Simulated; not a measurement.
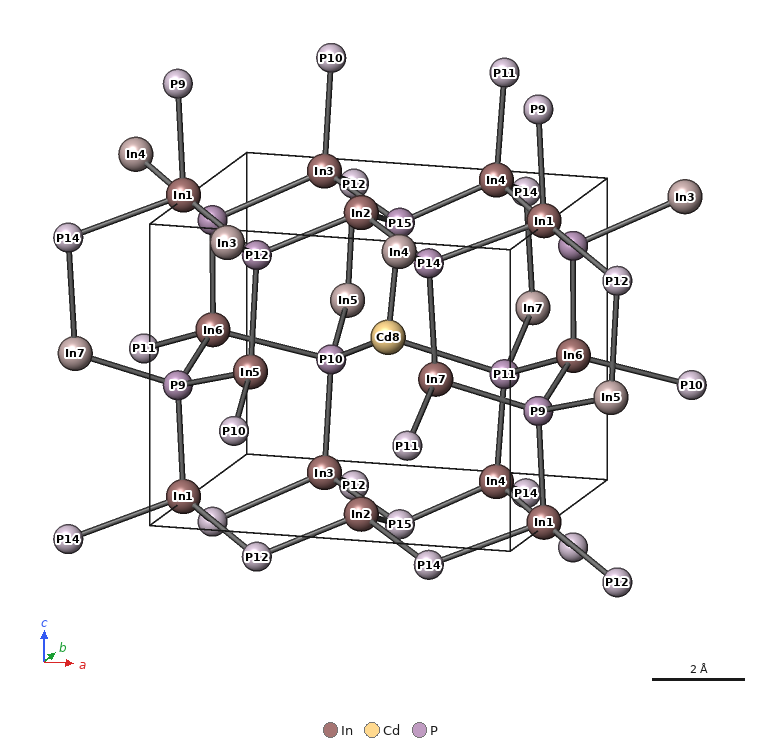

Fig. 1: The structure as given in the input (ball-and-stick view of the cell of the calculation, seen slightly off an axis; neighbours outside the cell are drawn fainter; atoms are numbered from 1 in the order of the input). Near neighbours in the crystal (not all of them lie inside the picture): In has 4 P at 2.35 to 2.81 Å; In has 3 P at 2.43 to 2.72 Å; Cd has 3 P at 2.39 to 2.79 Å; P has 4 In at 2.36 to 2.75 Å; P has 1 Cd at 2.39 to 2.79 Å and 3 In at 2.35 to 2.81 Å.

## Two runs on In₇CdP₇

System: In₇CdP₇ (defect cell, 15 atoms in the cell, total charge +2).
Method of run A: DFT, PBEsol, plane waves, PAW, no spin polarisation.

Text and figures count atoms from 1; the logs count them from 0 in places.

Input file, run A:
```yaml
crystal:
  lattice:
    - [8.298242, 0.000000, 0.000000]
    - [0.000001, 7.186488, 0.000000]
    - [0.000000, 0.000000, 6.808095]
  atoms:
    - { symbol: In, position: [0.004127, 0.332707, 0.017913] }
    - { symbol: In, position: [0.497044, 0.333902, 0.001135] }
    - { symbol: In, position: [0.261350, 0.829217, 0.001569] }
    - { symbol: In, position: [0.738102, 0.829630, 0.012305] }
    - { symbol: In, position: [0.235516, 0.163120, 0.491491] }
    - { symbol: In, position: [0.999867, 0.651084, 0.495231] }
    - { symbol: In, position: [0.741898, 0.191634, 0.503321] }
    - { symbol: Cd, position: [0.484332, 0.657043, 0.510025] }
    - { symbol: P, position: [0.986429, 0.340039, 0.383569] }
    - { symbol: P, position: [0.275441, 0.846485, 0.373897] }
    - { symbol: P, position: [0.759172, 0.835202, 0.368776] }
    - { symbol: P, position: [0.252685, 0.165220, 0.879430] }
    - { symbol: P, position: [0.000184, 0.646637, 0.859602] }
    - { symbol: P, position: [0.734453, 0.147703, 0.897518] }
    - { symbol: P, position: [0.515240, 0.663331, 0.891122] }
kpoints:
  mp_grid: { grid: [2, 2, 2], shift: [0.5, 0.5, 0.5] }
basis: { ecutrho_ratio: 6 }
hamiltonian:
  xc: pbesol
total_charge: 2
scf:
  occupations: { method: fermi_dirac, width: 0.01 }
  max_iter: 70
output:
  forces: true
  eigenvalues: true
  stress: true
```

Command:
```bash
dft run in.yaml --threads 8 --pin off --max-ram 13300MiB --runs-dir r --events-out ev --progress --plain
```

Hardware: 8 threads of AMD EPYC, 14 GiB of memory available, shared host.

Output, shortened to warnings, some set-up lines, iterations and results (run A):
```
Basis set: ecut = 420 eV, 7937 PW (Γ), exchange–correlation on 144×120×120 points (8 copies of the dense FFT grid, shifted against one another)
Symmetry: 1 space group operations
k-points: 4 of 8 (time reversal used)
Initial density: superposition of atomic densities (neutral atoms scaled as one to the charged cell's electrons: chi_scale 0, normalization atom), corrected by the library's trained network
[...]
SCF iter   1: F=—  HF=-52056.440320 eV  |F-HF|=—  |Δ(HF+E_count)|=         —  Δρ=3.30e-2  dr2=6.22e0  ethr=1.77e-3  ⟨swp⟩=8.2  Hψ=1503  notcnv=0  defer=14
SCF iter   2: F=—  HF=-52054.274935 eV  |F-HF|=—  |Δ(HF+E_count)|=    2.17e0  Δρ=7.62e-3  dr2=5.60e-1  ethr=1.77e-3  ⟨swp⟩=3.0  Hψ=742  notcnv=0  defer=35
SCF iter   3: F=—  HF=-52054.096776 eV  |F-HF|=—  |Δ(HF+E_count)|=   1.78e-1  Δρ=3.03e-3  dr2=6.89e-2  ethr=3.89e-4  ⟨swp⟩=4.0  Hψ=625  notcnv=0  defer=19
SCF iter   4: F=—  HF=-52054.081599 eV  |F-HF|=—  |Δ(HF+E_count)|=   1.52e-2  Δρ=1.38e-3  dr2=2.82e-2  ethr=4.79e-5  ⟨swp⟩=4.0  Hψ=821  notcnv=0  defer=19
SCF iter   5: F=—  HF=-52054.077972 eV  |F-HF|=—  |Δ(HF+E_count)|=   3.63e-3  Δρ=4.74e-4  dr2=1.83e-3  ethr=1.96e-5  ⟨swp⟩=3.0  Hψ=423  notcnv=0  defer=19
SCF iter   6: F=—  HF=-52054.078169 eV  |F-HF|=—  |Δ(HF+E_count)|=   1.97e-4  Δρ=2.13e-4  dr2=4.52e-4  ethr=1.27e-6  ⟨swp⟩=2.2  Hψ=422  notcnv=0  defer=19
SCF iter   7: F=—  HF=-52054.078252 eV  |F-HF|=—  |Δ(HF+E_count)|=   8.26e-5  Δρ=8.43e-5  dr2=5.90e-5  ethr=3.14e-7  ⟨swp⟩=2.0  Hψ=402  notcnv=0  defer=19
SCF iter   8: F=—  HF=-52054.078035 eV  |F-HF|=—  |Δ(HF+E_count)|=   2.17e-4  Δρ=3.05e-5  dr2=8.22e-6  ethr=4.10e-8  ⟨swp⟩=3.0  Hψ=518  notcnv=0  defer=19
SCF iter   9: F=—  HF=-52054.078037 eV  |F-HF|=—  |Δ(HF+E_count)|=   2.49e-6  Δρ=9.68e-6  dr2=8.36e-7  ethr=5.71e-9  ⟨swp⟩=2.8  Hψ=473  notcnv=0  defer=19
SCF iter  10: F=—  HF=-52054.078037 eV  |F-HF|=—  |Δ(HF+E_count)|=   3.70e-7  Δρ=5.07e-6  dr2=2.00e-7  ethr=5.80e-10  ⟨swp⟩=3.0  Hψ=561  notcnv=0  defer=19
SCF iter  11: F=-52054.078037 eV  HF=-52054.078037 eV  |F-HF|=1.25e-8  |Δ(HF+E_count)|=   5.32e-8  Δρ=1.44e-6  dr2=1.57e-8  ethr=6.94e-11  ⟨swp⟩=15.0  Hψ=1424  notcnv=0
SCF 1 converged in 11 iterations: F = -52054.078037 eV  dr2 = 1.57e-8
SCF converged after 11 iterations
Free energy (F): -52054.078037 eV
Harris-Foulkes:  -52054.078037 eV  (|F-HF|=1.25e-8)
Internal energy: -52054.078028 eV  (E = F + TS)
E sigma→0 (E₀):  -52054.078033 eV
Entropy (-TS):   -0.000010 eV (-0.001 meV/atom)
Fermi energy:    6.044589 eV
--- Per-component energies (eV) ---
  E_band       = -995.192104
  E_kinetic    = 2669.092273
  E_local      = -14310.800832  (includes V_loc(G=0)·N_el)
  E_nonlocal   = 2849.368757
  E_hartree    = 5912.132450
  E_xc         = -2072.125910
  E_vxc        = -1313.019260  (∫ρ·V_xc dr)
  E_paw        = -36481.242727  (= ΣΔE_a)
  E_vpaw       = -2714.101043  (= ΣTr[D̂ρ^β])
  E_aug_tail   = 0.000018  (compensation charges beyond the density's cutoff)
  E_ewald      = -10622.818006
  E_core_change = 2.315950  (= ΣΔE_core)
  E_smearing   = -0.000010  (= −TS)
  E_closure    = 0.000000  (closes the sum)
  E_deformation_potential = 24.656352  (in the stress; not in F)
  Σ components = -52054.078037   (vs F -52054.078037, Δ=0.00e0)
--- Forces (eV/Å), atoms counted from 1 ---
  atom   1  In    -0.53244890    -0.48440330    -0.93562969
  atom   2  In     0.00154036     0.10716566    -0.45829170
  atom   3  In    -0.68757103    -0.34147398    -0.39210749
  atom   4  In     1.80332842    -0.51612763    -0.22083464
  atom   5  In    -0.28892439     0.08681011     1.03308200
  atom   6  In     0.48586767     2.22415293     0.16943822
  atom   7  In    -0.43399395    -1.55583157     0.92527308
  atom   8  Cd     1.27743302     0.43572562     0.55572990
  atom   9  P      0.84974117    -0.91440919    -0.82709108
  atom  10  P     -1.09238167    -0.59872148    -0.51788538
  atom  11  P     -0.67251806     0.15766851     1.07824026
  atom  12  P     -0.33257951    -0.02696365    -0.13233863
  atom  13  P      0.10021169     1.16415834     1.15200591
  atom  14  P      0.95086621     1.40915560    -0.64170953
  atom  15  P     -1.42857689    -1.14688105    -0.78788616
  max |Σ_I F_I| component: 2.49e-5 eV/Å
--- Stress (GPa, compression-positive) ---
        0.741612      -0.251351       0.744529
       -0.251351       2.353929       0.132534
        0.744529       0.132534       0.381989
  P = ⅓ Tr σ = 1.1592 GPa (11.592 kbar)
```

For run B the input was changed thus:
```diff
+accuracy: low
-basis: { ecutrho_ratio: 6 }
-total_charge: 2
+total_charge: 4
-  max_iter: 70
+  max_iter: 80
```

How does run B compare with run A?

The total energies belong to different systems, so their difference says nothing on which is more stable or more accurate. The largest force goes from 2.283 to 2.053 eV/Å. A charged cell is computed with a uniform neutralising background, so its energy and pressure depend on the cell and aren't those of a real crystal. The SCF takes 12 iterations against 11.

Output, shortened to warnings, some set-up lines, iterations and results (run B):
```
Basis set: ecut = 420 eV, 7937 PW (Γ), exchange–correlation on 120×100×96 points (8 copies of the dense FFT grid, shifted against one another)
Symmetry: 1 space group operations
k-points: 4 of 8 (time reversal used)
Initial density: superposition of atomic densities (neutral atoms scaled as one to the charged cell's electrons: chi_scale 0, normalization atom), corrected by the library's trained network
[...]
SCF iter   1: F=—  HF=-52074.650699 eV  |F-HF|=—  |Δ(HF+E_count)|=         —  Δρ=6.54e-2  dr2=2.21e1  ethr=1.77e-3  ⟨swp⟩=9.0  Hψ=1523  notcnv=0  defer=10
SCF iter   2: F=—  HF=-52066.407504 eV  |F-HF|=—  |Δ(HF+E_count)|=    8.24e0  Δρ=1.48e-2  dr2=1.86e0  ethr=1.77e-3  ⟨swp⟩=4.0  Hψ=874  notcnv=0  defer=24
SCF iter   3: F=—  HF=-52065.784134 eV  |F-HF|=—  |Δ(HF+E_count)|=   6.23e-1  Δρ=5.84e-3  dr2=2.78e-1  ethr=1.31e-3  ⟨swp⟩=3.0  Hψ=715  notcnv=0  defer=8
SCF iter   4: F=—  HF=-52065.737608 eV  |F-HF|=—  |Δ(HF+E_count)|=   4.65e-2  Δρ=3.23e-3  dr2=1.60e-1  ethr=1.96e-4  ⟨swp⟩=4.8  Hψ=760  notcnv=0  defer=8
SCF iter   5: F=—  HF=-52065.717424 eV  |F-HF|=—  |Δ(HF+E_count)|=   2.02e-2  Δρ=1.15e-3  dr2=1.64e-2  ethr=1.13e-4  ⟨swp⟩=3.5  Hψ=445  notcnv=0  defer=8
SCF iter   6: F=—  HF=-52065.719504 eV  |F-HF|=—  |Δ(HF+E_count)|=   2.08e-3  Δρ=1.17e-3  dr2=2.38e-2  ethr=1.15e-5  ⟨swp⟩=3.8  Hψ=467  notcnv=0  defer=8
SCF iter   7: F=—  HF=-52065.718161 eV  |F-HF|=—  |Δ(HF+E_count)|=   1.34e-3  Δρ=3.32e-4  dr2=9.78e-4  ethr=1.15e-5  ⟨swp⟩=3.0  Hψ=396  notcnv=0  defer=8
SCF iter   8: F=—  HF=-52065.718540 eV  |F-HF|=—  |Δ(HF+E_count)|=   3.80e-4  Δρ=1.61e-4  dr2=2.20e-4  ethr=6.89e-7  ⟨swp⟩=2.0  Hψ=420  notcnv=0  defer=8
SCF iter   9: F=—  HF=-52065.718684 eV  |F-HF|=—  |Δ(HF+E_count)|=   1.43e-4  Δρ=5.92e-5  dr2=2.76e-5  ethr=1.55e-7  ⟨swp⟩=2.0  Hψ=409  notcnv=0  defer=8
SCF iter  10: F=—  HF=-52065.718511 eV  |F-HF|=—  |Δ(HF+E_count)|=   1.73e-4  Δρ=2.49e-5  dr2=5.05e-6  ethr=1.94e-8  ⟨swp⟩=3.0  Hψ=546  notcnv=0  defer=8
SCF iter  11: F=—  HF=-52065.718514 eV  |F-HF|=—  |Δ(HF+E_count)|=   2.71e-6  Δρ=8.23e-6  dr2=6.56e-7  ethr=3.55e-9  ⟨swp⟩=2.5  Hψ=527  notcnv=0  defer=8
SCF iter  12: F=-52065.718514 eV  HF=-52065.718514 eV  |F-HF|=5.46e-8  |Δ(HF+E_count)|=   2.80e-7  Δρ=3.31e-6  dr2=8.53e-8  ethr=7.04e-11  ⟨swp⟩=13.8  Hψ=1450  notcnv=0
SCF 1 converged in 12 iterations: F = -52065.718514 eV  dr2 = 8.53e-8
SCF converged after 12 iterations
Free energy (F): -52065.718514 eV
Harris-Foulkes:  -52065.718514 eV  (|F-HF|=5.46e-8)
Internal energy: -52065.718388 eV  (E = F + TS)
E sigma→0 (E₀):  -52065.718451 eV
Entropy (-TS):   -0.000126 eV (-0.008 meV/atom)
Fermi energy:    5.671786 eV
--- Per-component energies (eV) ---
  E_band       = -1006.418254
  E_kinetic    = 2645.424558
  E_local      = -14309.294069  (includes V_loc(G=0)·N_el)
  E_nonlocal   = 2843.875708
  E_hartree    = 5907.088148
  E_xc         = -2052.946323
  E_vxc        = -1288.128606  (∫ρ·V_xc dr)
  E_paw        = -36479.364565  (= ΣΔE_a)
  E_vpaw       = -2712.477875  (= ΣTr[D̂ρ^β])
  E_aug_tail   = 0.000212  (compensation charges beyond the density's cutoff)
  E_ewald      = -10622.818006
  E_core_change = 2.315950  (= ΣΔE_core)
  E_smearing   = -0.000126  (= −TS)
  E_closure    = -0.000000  (closes the sum)
  E_deformation_potential = 49.312704  (in the stress; not in F)
  Σ components = -52065.718514   (vs F -52065.718514, Δ=0.00e0)
--- Forces (eV/Å), atoms counted from 1 ---
  atom   1  In    -0.44461635    -0.45170553    -0.70608949
  atom   2  In    -0.00467075     0.05516398    -0.66830681
  atom   3  In    -0.78142398    -0.00910038    -0.20573079
  atom   4  In     1.71415586    -0.23411080     0.04571369
  atom   5  In    -0.50698911     0.05747259     1.09103382
  atom   6  In     0.44452498     1.99786439     0.16192005
  atom   7  In    -0.08526306    -1.64554331     1.04722905
  atom   8  Cd     1.11242668     0.46210280     0.81805552
  atom   9  P      0.72401187    -0.97064191    -0.87428017
  atom  10  P     -1.05265593    -0.71955822    -0.66016540
  atom  11  P     -0.53245669     0.33686893     0.91395362
  atom  12  P     -0.22500980     0.06015787    -0.11424426
  atom  13  P      0.15746667     0.86183499     0.90744686
  atom  14  P      0.74608031     1.36323380    -0.66301050
  atom  15  P     -1.26559425    -1.16395910    -1.09356632
  max |Σ_I F_I| component: 8.01e-5 eV/Å
--- Stress (GPa, compression-positive) ---
        1.599600      -0.273491       0.851270
       -0.273491       3.895209       0.171082
        0.851270       0.171082       1.657652
  P = ⅓ Tr σ = 2.3842 GPa (23.842 kbar)
```

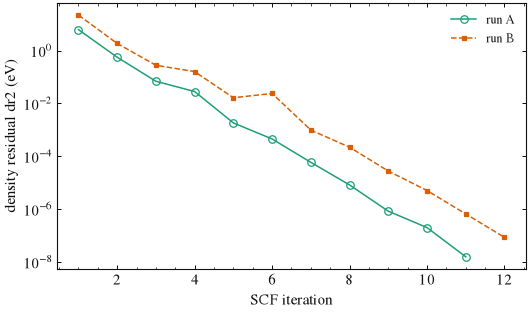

Fig. 2: Convergence of the two runs: density residual dr2 against the SCF iteration. Run A takes 11 iterations in all, and run B takes 12.

The two runs side by side:

| quantity | run A | run B |
| --- | --- | --- |
| outcome | converged | converged |
| free energy per atom (eV) | −3470.2719 | −3471.0479 |
| largest force (eV/Å) | 2.283 | 2.053 |
| SCF iterations | 11 | 12 |
| irreducible k-points | 4 | 4 |
| plane waves at Γ | 7937 | 7937 |
| wall time (shared host) | 1.4 s | 1.4 s |

For run B: The input asks for low accuracy.
